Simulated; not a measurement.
**CdTe: band-structure calculation (part 2 of 2)**

The same run, continued: CdTe (F-43m, 2 atoms in the cell); DFT, HSE06, plane waves, PAW, no spin polarisation; cutoff 420 eV, 4×4×4 k-mesh, fixed occupations. The structure was built on a prototype by a generator. The geometry comes from this level: r2SCAN.

**File bands.tsv**
```
# k_distance	band_0	band_1	band_2	band_3	band_4	band_5	band_6	band_7	band_8	band_9	band_10	band_11	band_12	band_13	band_14	band_15	band_16	band_17	band_18	band_19	band_20	band_21
# fermi_ev = 6.484929
# lock_threshold_ev = 1e-6
# [0, 0, 0] at k_distance = 0.000000
# [-0.5, -0.5, 0] at k_distance = 0.957816
# [-0.375, -0.375, 0.25] at k_distance = 1.296455
# [-0.375, 0, 0.375] at k_distance = 1.882995
# [0, 0, 0.5] at k_distance = 2.469535
# [-0.5, -0.25, 0.25] at k_distance = 3.146813
# levels_relative_to = fermi_ev
# free_energy_ev = -15243.593227
# largest_residual_norms_ev = 2.322e-4 6.105e-5 6.165e-5 6.715e-5 4.279e-4 7.096e-5 2.500e-4 3.248e-4 3.523e-4 7.391e-4 1.800e-3 1.864e-3 1.861e-3 2.923e-3 1.425e-3 5.232e-4 6.739e-4 7.367e-4 7.621e-4 9.448e-4 1.753e-3 2.213e-3
0.000000	-107.279799	-66.999510	-66.999510	-66.999510	-38.157692	-38.157692	-38.157692	-38.148725	-38.148725	-11.940061	-9.537982	-9.537982	-9.537982	-9.300469	-9.300469	0.000000	0.000000	0.000000	1.526884	5.484256	5.484256	5.484256
0.957816	-107.279741	-66.999351	-66.999351	-66.999210	-38.158000	-38.157289	-38.157289	-38.148572	-38.148364	-11.495278	-9.396866	-9.396866	-9.380722	-9.275053	-8.692070	-4.411029	-1.868064	-1.868064	3.359348	3.462281	9.715462	10.154995
1.296455	-107.279779	-66.999396	-66.999395	-66.999194	-38.157831	-38.157422	-38.157374	-38.148543	-38.148427	-11.504814	-9.434153	-9.417954	-9.339312	-9.289209	-8.659917	-4.283959	-2.563218	-1.543908	3.686244	5.335105	8.231686	8.416773
1.882995	-107.279779	-66.999396	-66.999395	-66.999194	-38.157831	-38.157422	-38.157374	-38.148543	-38.148427	-11.504814	-9.434153	-9.417954	-9.339312	-9.289209	-8.659917	-4.283959	-2.563218	-1.543908	3.686244	5.335105	8.231686	8.416773
2.469535	-107.279761	-66.999445	-66.999445	-66.999198	-38.157670	-38.157514	-38.157514	-38.148536	-38.148536	-11.592596	-9.481343	-9.481343	-9.294067	-9.294067	-8.870614	-4.513025	-0.772232	-0.772232	2.609742	6.060739	6.060739	7.900477
3.146813	-107.279768	-66.999406	-66.999375	-66.999179	-38.157718	-38.157590	-38.157308	-38.148516	-38.148429	-11.497475	-9.432115	-9.420505	-9.327252	-9.299123	-8.622858	-4.254161	-2.348729	-2.171569	5.114669	5.427566	6.459809	7.141987
```

**File rho_z.tsv**
```
# z_ang	rho[e/angstrom^3]
# format = dft-planar-average/11
# lattice	0.000000000	3.279955116	3.279955116
# lattice	3.279955116	0.000000000	3.279955116
# lattice	3.279955116	3.279955116	0.000000000
# sites	2
# site	48	0.000000000	0.000000000	0.000000000
# site	52	1.639977558	1.639977558	1.639977558
0.000000	1.219491e0
0.144955	1.189226e0
0.289910	1.072224e0
0.434865	9.344475e-1
0.579820	8.396074e-1
0.724775	8.152961e-1
0.869729	8.451448e-1
1.014684	8.839351e-1
1.159639	8.841702e-1
1.304594	8.197171e-1
1.449549	6.948063e-1
1.594504	5.373087e-1
1.739459	3.835507e-1
1.884414	2.626263e-1
2.029369	1.851664e-1
2.174324	1.417784e-1
2.319279	1.150880e-1
2.464233	9.475689e-2
2.609188	7.899773e-2
2.754143	6.761384e-2
2.899098	6.015924e-2
3.044053	5.679991e-2
3.189008	5.813144e-2
3.333963	6.597474e-2
3.478918	8.438138e-2
3.623873	1.219360e-1
3.768828	1.936284e-1
3.913782	3.159986e-1
4.058737	4.962013e-1
4.203692	7.206744e-1
4.348647	9.511052e-1
4.493602	1.133764e0
```

**File v_z.tsv**
```
# z_ang	v_es[eV]	v_tot[eV]
# format = dft-planar-average/11
# xc	hse06
# density_cutoff_ev	1680
# datasets	Cd=:simpson_from_first_knot:soft:fock:shift=0	Te=:simpson_from_first_knot:soft:fock:shift=0
# lattice	0.000000000	3.279955116	3.279955116
# lattice	3.279955116	0.000000000	3.279955116
# lattice	3.279955116	3.279955116	0.000000000
# sites	2
# site	48	0.000000000	0.000000000	0.000000000
# site	52	1.639977558	1.639977558	1.639977558
0.000000	2.942065e0	-5.802901e0
0.144955	2.219765e0	-6.740042e0
0.289910	1.892735e0	-7.191434e0
0.434865	2.110342e0	-7.033451e0
0.579820	2.874658e0	-6.265473e0
0.724775	4.070415e0	-4.993352e0
0.869729	5.478995e0	-3.438045e0
1.014684	6.799967e0	-1.905271e0
1.159639	7.723624e0	-7.302080e-1
1.304594	8.059702e0	-1.264089e-1
1.449549	7.869414e0	-3.106669e-2
1.594504	7.445002e0	-1.368926e-1
1.739459	7.094200e0	-1.205225e-1
1.884414	7.038109e0	2.253838e-1
2.029369	7.386117e0	9.740158e-1
2.174324	8.106916e0	2.067500e0
2.319279	9.012305e0	3.309628e0
2.464233	9.814573e0	4.412941e0
2.609188	1.032311e1	5.178046e0
2.754143	1.057762e1	5.636097e0
2.899098	1.065775e1	5.833793e0
3.044053	1.058288e1	5.768769e0
3.189008	1.036400e1	5.535772e0
3.333963	9.974498e0	5.122817e0
3.478918	9.367817e0	4.327254e0
3.623873	8.584886e0	3.144398e0
3.768828	7.734398e0	1.787845e0
3.913782	6.896846e0	4.005422e-1
4.058737	6.101554e0	-9.472636e-1
4.203692	5.338194e0	-2.228831e0
4.348647	4.590097e0	-3.447053e0
4.493602	3.797119e0	-4.637832e0
```

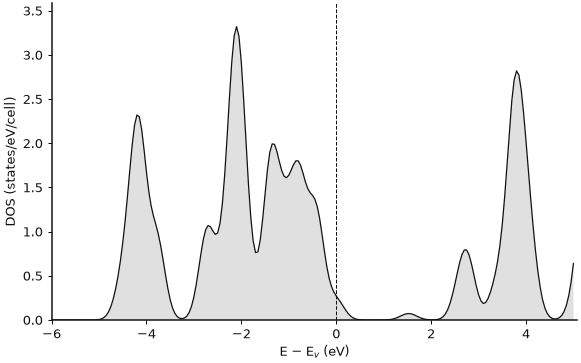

Density of states (the curve is built from the levels of the k mesh with Gaussians 0.4 eV wide, which also blur the band edges), with energies from the valence-band top. There is a gap of 1.53 eV on the k-point mesh. Small ripples come from the finite k-point mesh.

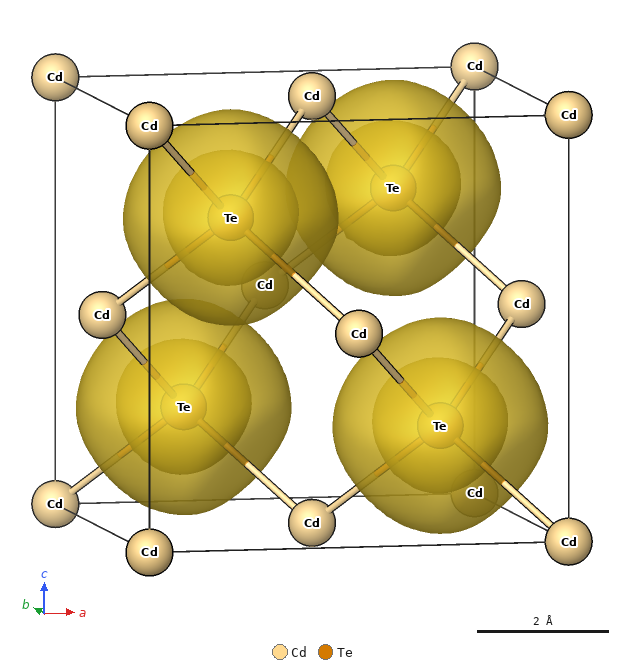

Isosurface of the electron localisation function at 0.55 (yellow), seen slightly off an axis. Only the valence region is drawn (cores and ρ < 0.01 e/Å³ removed). Sticks mark near contacts. The outline is the cell set on symmetry axes. Along the contacts the grid gives the following. Cd–Te (2.84 Å): the ELF is about 0.50 at the midpoint. The plotted fields are those of the smooth pseudo-waves, so they aren't physical inside the PAW spheres.

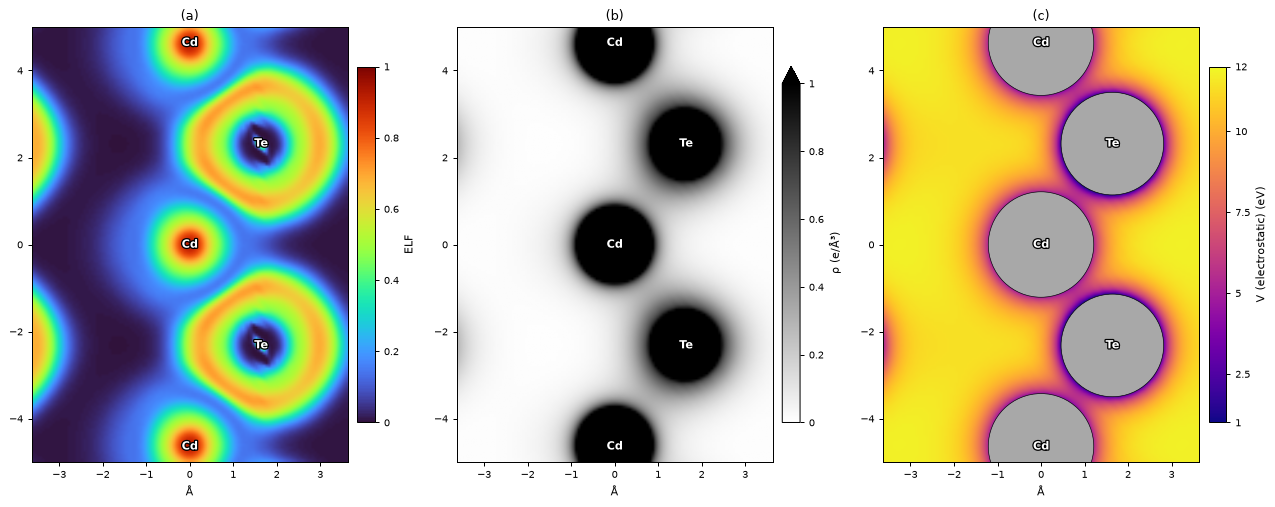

(a) ELF; (b) valence electron density; (c) electrostatic potential energy of an electron on the (011) plane of the conventional cell. Grey discs, where drawn, cover atomic cores. The plane passes through Cd and Te nuclei. Cd–Te (2.84 Å): the density is about 0.34 e/Å³ at the midpoint; the ELF is about 0.50 at the midpoint. Away from the nuclei the density in this plane falls to 0.006 e/Å³ at its lowest. The strong features right at Cd lie inside the PAW spheres (semicore, d or f shells) and say nothing about bonding. Outside the cores the potential energy rises away from the atoms and is highest about 2.8 Å from the nearest atoms; outside the discs it spans about 10 eV, and its zero is arbitrary.

The run was set up as follows.

**Input file**
```yaml
crystal:
  lattice:
    - [0.0, 3.2799551161, 3.2799551161]
    - [3.2799551161, 0.0, 3.2799551161]
    - [3.2799551161, 3.2799551161, 0.0]
  atoms:
    - { symbol: Cd, position: [0.0, 0.0, 0.0] }
    - { symbol: Te, position: [0.25, 0.25, 0.25] }
kpoints:
  mp_grid: { grid: [4, 4, 4] }
  band_path:
    path:
      - [0.0, 0.0, 0.0]
      - [-0.5, -0.5, 0.0]
      - [-0.375, -0.375, 0.25]
      - [-0.375, 0.0, 0.375]
      - [0.0, 0.0, 0.5]
      - [-0.5, -0.25, 0.25]
    npoints: 1
hamiltonian:
  xc: hse06
scf:
  occupations: { method: fixed }
  n_extra_bands: 4
output:
  forces: true
  stress: true
  eigenvalues: true
  write_density: true
  write_potential: true
  elf: true
  volumetric_format: npy
```

Run as:
```bash
dft run input.yaml --threads 4 --pin off --max-ram 7372MiB --backend cpu --events-out ev --progress --plain --runs-dir out
```

**Results in brief**

- outcome: converged
- space group (tolerance 0.01 Å): F-43m (216)
- electrons treated: 36
- free energy: −15243.5932 eV
- Fermi energy: 6.485 eV
- gap on the k-point mesh: 1.53 eV
- pressure: 0.24 GPa
- largest force (length of the vector): under 0.001 eV/Å
- hardware: 4 threads of Arm Neoverse V2, 24 GiB of memory available, shared host
- wall time: 17 s (CPU time 60 s)
- peak memory: 0.92 GiB

**Remarks**

The program warns: the exchange loop's threshold is looser than advised for the stress; the SCF threshold is looser than advised for the printed stress. Spin-orbit coupling is left out, which matters for Te.
